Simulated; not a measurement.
# PbSe (Clausthalite, Fm-3m) under biaxial strain in the (111) plane, part 2 of 3

Aim: how do the optical modes of PbSe (Clausthalite, Fm-3m) shift and split under this strain?

DFT LDA, scalar-relativistic, plane waves, PAW; PAW set soft_1.

So far. Step 3 (Tight relaxation): The forces vanish by symmetry and the pressure is 0.000 GPa, within the tolerances set. The cell now holds 27.57 Å³/atom.

**4. Zone-centre response at rest**

Phonons follow from the second derivative of the energy, found here by linear response.

The modes at rest are the reference of the series.

input.yaml

```yaml
crystal:
  lattice:
    - [0.0, 3.0209637496, 3.0209637496]
    - [3.0209637496, 0.0, 3.0209637496]
    - [3.0209637496, 3.0209637496, 0.0]
  atoms:
    - { symbol: Se, position: [0.5, 0.5, 0.5] }
    - { symbol: Pb, position: [0.0, 0.0, 0.0] }
kpoints:
  mp_grid: { grid: [12, 12, 12] }
hamiltonian:
  xc: lda
  pseudopotentials: { kind: paw, paw: { folder: soft_1 }, xc_functional: pbe }
scf:
  occupations: { method: gaussian, width: 0.01 }
output:
  eigenvalues: true
phonons:
  method: dfpt
```

On the command line:

```sh
$ dft run input.yaml --threads 4 --pin off --max-ram 10240MiB --backend cpu --events-out ev --progress --plain --runs-dir out
```

Numbers of over 12 decimals in the logs are rounded to 6 here.

The program printed:

```text
[...]
Crystal: 2 atoms, lattice volume = 55.140 Å³
Basis set: ecut = 420 eV, 1067 PW (Γ), exchange–correlation on 60×60×60 points (8 copies of the dense FFT grid, shifted against one another)
Bands: 19, of which v1, the nominal top of the filled ones, is band 15 counted from 1 (14 counted from 0)
Symmetry: 48 space group operations
k-points: 163 of 1728 (irreducible under 8 space group operations, time reversal used)
[...]
SCF iter   1: F=—  HF=-16988.548531 eV  |F-HF|=—  |Δ(HF+E_count)|=         —  Δρ=2.02e-2  dr2=3.40e-1  ethr=3.10e-3  ⟨swp⟩=6.8  Hψ=15573  notcnv=0
[...]
SCF iter   9: F=-16988.451682 eV  HF=-16988.451682 eV  |F-HF|=0.00e0  |Δ(HF+E_count)|=  7.28e-12  Δρ=2.82e-8  dr2=1.73e-13  ethr=1.00e-12  ⟨swp⟩=5.3  Hψ=13186  notcnv=0
[...]
SCF 1 converged in 9 iterations: F = -16988.451682 eV  dr2 = 1.73e-13
[...]
DFPT response loops at Γ: preconditioner auto → Resta (q_TF=auto, 2.465 Å⁻¹)  ε∞=32.6 (no band partly filled); β = 1.00, the filter's whole step (`scf.mixing.beta` (0.50) is not read by the response loops at its default; to damp them type it under 1.00, their step now; it binds the ground state too); Broyden in place of MSR1
SCF converged after 9 iterations
Free energy (F): -16988.451682 eV
[...]
Internal energy: -16988.451682 eV  (E = F + TS)
E sigma→0 (E₀):  -16988.451682 eV
Fermi energy:    9.296223 eV
[...]
--- Band table (eV; the first three rows and the last of 163) ---
  k-point 0: bands = [... 11 lower, 2.8685, 7.2207, 7.2207, 7.2207, 13.9442, 13.9442, 13.9442, 15.6829]
  k-point 1: bands = [... 11 lower, 2.6633, 7.2407, 7.2407, 7.3674, 13.3491, 13.5873, 13.5873, 15.5418]
  k-point 2: bands = [... 11 lower, 2.1424, 7.3008, 7.3008, 7.7169, 12.2973, 12.8436, 12.8436, 15.4365]
  k-point 162: bands = [... 11 lower, 0.9759, 4.7181, 4.7181, 8.4065, 11.0081, 14.1517, 14.1517, 16.9940]
--- Phonons (Γ-DFPT): 2 representative perturbations + reference, on 163 of 1728 k-points (Σ response iterations 7) ---
  k mesh reduced under 8 symmetry operations, with k and −k counted as one. Each operation leaves every solved perturbation unchanged. A smaller set is not used because it would not reduce the number of displacements times k-points to solve
  ASR residual: 3.403e-5 → 0.000e0 eV/Å²; symmetrization residual: 2.313e-5 eV/Å²
  ASR residual per site (eV/Å²): 3.40e-5 9.57e-7
  Γ frequencies (cm⁻¹): 0.00 0.00 0.00 40.07 40.07 40.07
  non-analytic LO–TO correction: not included (Born effective charges unavailable; polar crystals: no LO–TO splitting at Γ)
```

Wall time 33 s (4 threads of AMD EPYC (Zen 3), shared host); peak memory 0.78 GiB.

Reading the cycles: dr2 is the Hartree energy of the density residual (eV), the measure of convergence; HF is the Harris–Foulkes estimate of the energy, which meets the free energy F at convergence.

This step gave:

* sum-rule residual before enforcement: 3.40e-5 eV/Å²
* point group: m-3m
* highest optical mode at the zone centre (no LO-TO term): 40.07 cm⁻¹
* lowest optical zone-centre mode: 40.07 cm⁻¹

Without the LO-TO term. Patterns of degenerate modes are one choice out of their space. The modes at Γ (shares of kinetic energy by element, %):

```
mode  frequency (cm⁻¹)  symmetry  Se %  Pb %
   1               0.0  acoustic    28    72
   2               0.0  acoustic    28    72
   3               0.0  acoustic    28    72
   4              40.1       T1u    72    28
   5              40.1       T1u    72    28
   6              40.1       T1u    72    28
```

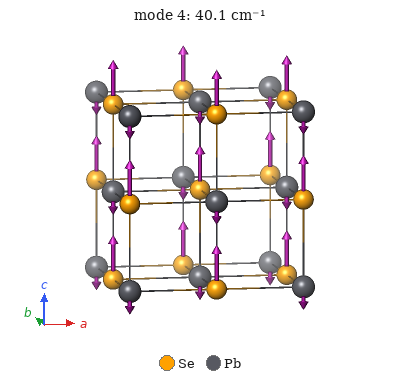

Displacement patterns of mode 4 at Γ; arrows are exaggerated. Some periodic images of atoms are drawn too.

Before it was imposed, the acoustic sum rule was missed by 3.4e-5 eV/Å². Small misses are needed for a sound result but don't prove that mesh and cutoff are converged. The lowest optical mode is real, 40.1 cm⁻¹.

**5. Relaxation of a member: biaxial strain of +4 % in the (111) plane**

The cell takes a biaxial strain of +4 % in the (111) plane. The strained lengths are held, while the rest of the cell and the atoms relax.

input.yaml, the sections that differ from step 4:

```yaml
crystal:
  lattice:
    - [-0.1493990957, 2.9924032039, 2.9924032039]
    - [2.9924032039, -0.1493990957, 2.9924032039]
    - [2.9924032039, 2.9924032039, -0.1493990957]
  atoms:
    - { symbol: Se, position: [0.5, 0.5, 0.5] }
    - { symbol: Pb, position: [0.0, 0.0, 0.0] }
  conventional_axes: [[-1, 1, 0], [0, -1, 1], [1, 1, 1]]
output:
  forces: true
  stress: true
  eigenvalues: true
relax:
  adjacent_minimum: "off"
  f_tol: 0.001
  max_steps: 60
  cell: { stress_tol: 0.01, fix: [a, b, gamma] }
# kpoints, hamiltonian, scf: as in step 4
# phonons: removed
```

The program printed:

```text
[...]
Crystal: 2 atoms, lattice volume = 57.601 Å³
Basis set: ecut = 420 eV, 1121 PW (Γ)
Bands: 19, of which v1, the nominal top of the filled ones, is band 15 counted from 1 (14 counted from 0)
Symmetry: 12 space group operations
[...]
k-points: 189 of 1728
[...]
k-point 188: bands = [... 11 lower, 0.0711, 7.0582, 7.0582, 8.3185, 8.4920, 9.8908, 9.8908, 17.3727]
--- Relaxed structure (3 steps of the walk, 3 accepted, 1 SCFs on fresh bases) ---
[...]
cell:  # Å, volume = 56.9102 Å³
    - [-0.172722, 2.969080, 2.969080]
    - [2.969080, -0.172722, 2.969080]
    - [2.969080, 2.969080, -0.172722]
  atoms:
    - { symbol: Se, position: [0.500000, 0.500000, 0.500000] }
    - { symbol: Pb, position: [0, 0, 0] }
[key lines of the parts left out:]
SCF converged after 6 iterations
Free energy (F): -16988.412142 eV
Fermi energy:    8.831964 eV
P = ⅓ Tr σ = -1.8652 GPa (-18.652 kbar)
```

Wall time 25 s (4 threads); peak memory 0.52 GiB.

Step by step:

```
step  energy less that of the first step (eV)  largest force component (eV/Å)  pressure (GPa)  volume (Å³)
   1                                   0.0000                          0.0000           -2.42        57.60
   2                                  -0.0018                          0.0000           -1.85        56.89
   3                                  -0.0018                          0.0000           -1.86        56.91
  4*                                  -0.0017                          0.0000           -1.87        56.91
```

Relaxation steps marked * repeat the geometry before them on a plane-wave basis chosen anew for their cell, so energy and pressure can jump there.

Forces are held to the 12 operations that the run works with; a distortion that breaks them can't arise in this run.

```
conventional cell, symmetrised  before  after  change
                         a (Å)   4.443  4.443  +0.0 %
                         b (Å)   4.443  4.443  +0.0 %
                         c (Å)  10.107  9.986  -1.2 %
              volume (Å³/atom)   28.80  28.46  -1.2 %
```

Final coordinates:

```xyz
2
Lattice="-0.1727 2.9691 2.9691 2.9691 -0.1727 2.9691 2.9691 2.9691 -0.1727" Properties=species:S:1:pos:R:3 pbc="T T T"
Se    2.8827    2.8827    2.8827
Pb    0.0000    0.0000    0.0000
```

This step gave:

| Quantity | Value |
| --- | --- |
| pressure | -1.865 GPa |
| volume per atom | 28.46 Å³ |
| gap on the k-mesh | 0 eV |

The forces vanish by symmetry.

**6. Modes of this member: biaxial strain of +4 % in the (111) plane**

The zone-centre modes follow for biaxial strain of +4 % in the (111) plane.

input.yaml, the sections that differ from step 5:

```yaml
crystal:
  lattice:
    - [-0.1727219952, 2.9690803044, 2.9690803044]
    - [2.9690803044, -0.1727219952, 2.9690803044]
    - [2.9690803044, 2.9690803044, -0.1727219952]
  atoms:
    - { symbol: Se, position: [0.5, 0.5, 0.5] }
    - { symbol: Pb, position: [0.0, 0.0, 0.0] }
output:
  eigenvalues: true
phonons:
  method: dfpt
# kpoints, hamiltonian, scf: as in step 5
# relax: removed
```

The program printed:

```text
[...]
Crystal: 2 atoms, lattice volume = 56.910 Å³
Basis set: ecut = 420 eV, 1103 PW (Γ), exchange–correlation on 60×60×60 points (8 copies of the dense FFT grid, shifted against one another)
Bands: 19, of which v1, the nominal top of the filled ones, is band 15 counted from 1 (14 counted from 0)
Symmetry: 12 space group operations
k-points: 476 of 1728 (irreducible under 2 space group operations, time reversal used)
[...]
SCF iter   1: F=—  HF=-16988.519261 eV  |F-HF|=—  |Δ(HF+E_count)|=         —  Δρ=2.03e-2  dr2=3.79e-1  ethr=3.10e-3  ⟨swp⟩=6.8  Hψ=45553  notcnv=0
[...]
SCF iter   9: F=-16988.412144 eV  HF=-16988.412144 eV  |F-HF|=0.00e0  |Δ(HF+E_count)|=  7.28e-12  Δρ=2.08e-8  dr2=1.17e-13  ethr=1.00e-12  ⟨swp⟩=5.3  Hψ=39565  notcnv=0
SCF 1 converged in 9 iterations: F = -16988.412144 eV  dr2 = 1.17e-13
[...]
DFPT response loops at Γ: preconditioner auto → Kerker (q_TF=auto, 2.452 Å⁻¹) (partly filled bands, converged f_vac=0.015); β = 1.00, the filter's whole step (`scf.mixing.beta` (0.50) is not read by the response loops under this deck's `scf.mixing.preconditioner`; to damp them name `kerker` or `kerker_dos`, under which they read `scf.mixing.beta`, and type it under 1.00, their step now; both keys bind the ground state too); Broyden in place of MSR1
SCF converged after 9 iterations
Free energy (F): -16988.412144 eV
[...]
Internal energy: -16988.412135 eV  (E = F + TS)
E sigma→0 (E₀):  -16988.412139 eV
Entropy (-TS):   -0.000009 eV (-0.004 meV/atom)
Fermi energy:    8.831964 eV
[...]
--- Band table (eV; the first three rows and the last of 476) ---
  k-point 0: bands = [... 11 lower, 2.2348, 6.6464, 6.6464, 7.2802, 13.2532, 13.4281, 13.4281, 14.8641]
  k-point 1: bands = [... 11 lower, 2.0469, 6.6753, 6.7885, 7.2844, 12.7643, 13.0640, 13.0889, 14.9917]
  k-point 2: bands = [... 11 lower, 1.5664, 6.7600, 7.1308, 7.3096, 11.7751, 12.3738, 12.4630, 15.0631]
  k-point 475: bands = [... 11 lower, 0.0711, 7.0582, 7.0582, 8.3185, 8.4920, 9.8908, 9.8908, 17.3727]
[...]
ASR residual: 2.196e-5 → 0.000e0 eV/Å²; symmetrization residual: 1.377e-5 eV/Å²
  ASR residual per site (eV/Å²): 9.78e-6 2.20e-5
  Γ frequencies (cm⁻¹): -23.15 -23.15 0.00 0.00 0.00 56.66
[...]
```

Wall time 78 s (4 threads); peak memory 1.6 GiB; 4.1 min of CPU time.

Numbers from this step:

```yaml
sum_rule_residual_before_enforcement: 2.20e-5 eV/Å²
point_group: -3m
highest_optical_mode_at_the_zone_centre_no_lo_to_term: 56.66 cm⁻¹
lowest_optical_zone_centre_mode: -23.15 cm⁻¹
```

Without the LO-TO term. Patterns of degenerate modes are one choice out of their space. Modes at Γ, with each element's share of the kinetic energy (negative means imaginary):

```
mode  frequency (cm⁻¹)  symmetry  Se %  Pb %
   1             -23.1        Eu    72    28
   2             -23.1        Eu    72    28
   3               0.0  acoustic    28    72
   4               0.0  acoustic    28    72
   5               0.0  acoustic    28    72
   6              56.7       A2u    72    28
```

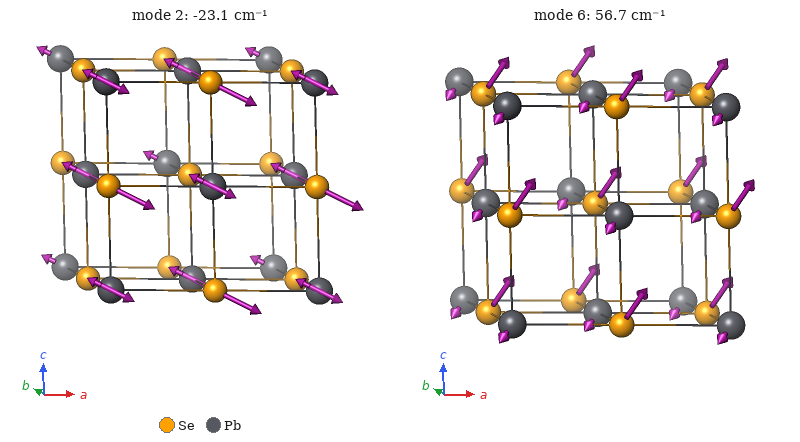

Displacement patterns of modes 2 and 6 at Γ; arrows are exaggerated. Some periodic images of atoms are drawn too.

The lowest optical mode is imaginary, 23.1i cm⁻¹, so the energy falls along it, and the highest lies at 56.7 cm⁻¹.

For the highest optical mode at the zone centre (no LO-TO term), step 4 gave 40.1 cm⁻¹; this run, with strain 4 %, gives 56.7 cm⁻¹ (+41 %).

**7. A member of the series: biaxial strain of -4 % in the (111) plane**

The cell takes a biaxial strain of -4 % in the (111) plane. The strained lengths are held, while the rest of the cell and the atoms relax.

input.yaml, the sections that differ from step 6:

```yaml
crystal:
  lattice:
    - [0.147573341, 3.0476985408, 3.0476985408]
    - [3.0476985408, 0.147573341, 3.0476985408]
    - [3.0476985408, 3.0476985408, 0.147573341]
  atoms:
    - { symbol: Se, position: [0.5, 0.5, 0.5] }
    - { symbol: Pb, position: [0.0, 0.0, 0.0] }
  conventional_axes: [[-1, 1, 0], [0, -1, 1], [1, 1, 1]]
output:
  forces: true
  stress: true
  eigenvalues: true
relax:
  adjacent_minimum: "off"
  f_tol: 0.001
  max_steps: 60
  cell: { stress_tol: 0.01, fix: [a, b, gamma] }
# kpoints, hamiltonian, scf: as in step 6
# phonons: removed
```

The program printed:

```text
[...]
Crystal: 2 atoms, lattice volume = 52.508 Å³
Basis set: ecut = 420 eV, 1015 PW (Γ)
Bands: 19, of which v1, the nominal top of the filled ones, is band 15 counted from 1 (14 counted from 0)
Symmetry: 12 space group operations
[...]
k-points: 189 of 1728
[...]
k-point 188: bands = [... 11 lower, 0.2417, 8.4493, 8.4493, 10.3343, 10.3496, 11.8523, 11.8523, 18.2903]
--- Relaxed structure (3 steps of the walk, 3 accepted, 1 SCFs on fresh bases) ---
[...]
cell:  # Å, volume = 53.0910 Å³
    - [0.170682, 3.070807, 3.070807]
    - [3.070807, 0.170682, 3.070807]
    - [3.070807, 3.070807, 0.170682]
  atoms:
    - { symbol: Se, position: [0.5, 0.5, 0.500000] }
    - { symbol: Pb, position: [0, 0, 0] }
[key lines of the parts left out:]
SCF converged after 9 iterations
Free energy (F): -16988.407426 eV
Fermi energy:    9.836128 eV
P = ⅓ Tr σ = 2.1996 GPa (21.996 kbar)
```

It took 24 s on 4 threads; peak memory 0.51 GiB; 77 s of CPU time.

Relaxation path:

```
step  energy less that of the first step (eV)  largest force component (eV/Å)  pressure (GPa)  volume (Å³)
   1                                   0.0000                          0.0000            3.01        52.51
   2                                  -0.0016                          0.0000            1.92        53.30
   3                                  -0.0019                          0.0000            2.20        53.09
  4*                                  -0.0020                          0.0000            2.20        53.09
```

Relaxation steps marked * repeat the geometry before them on a plane-wave basis chosen anew for their cell, so energy and pressure can jump there.

The run keeps the 12 symmetry operations that it works with, so distortions that break them were not tested.

```
conventional cell, symmetrised  before   after  change
                         a (Å)   4.101   4.101  -0.0 %
                         b (Å)   4.101   4.101  -0.0 %
                         c (Å)  10.813  10.933  +1.1 %
              volume (Å³/atom)   26.25   26.55  +1.1 %
```

The relaxed structure:

```xyz
2
Lattice="0.1707 3.0708 3.0708 3.0708 0.1707 3.0708 3.0708 3.0708 0.1707" Properties=species:S:1:pos:R:3 pbc="T T T"
Se    3.1561    3.1561    3.1561
Pb    0.0000    0.0000    0.0000
```

Numbers from this step:

```yaml
pressure: 2.200 GPa
volume_per_atom: 26.55 Å³
```

The forces vanish by symmetry.

The cell grew by 1.1 % in volume.

(Continued in part 3 of 3.)

[Logs are printed without paths, hosts, clocks, repeated set-up lines and the standing remarks that a program may print on its own settings, such as how far it seeks lower states.]

[Hosts, paths, dates, database ids (printed as entryN), source tags and the programs' standing remarks are cut or masked in the printed files.]
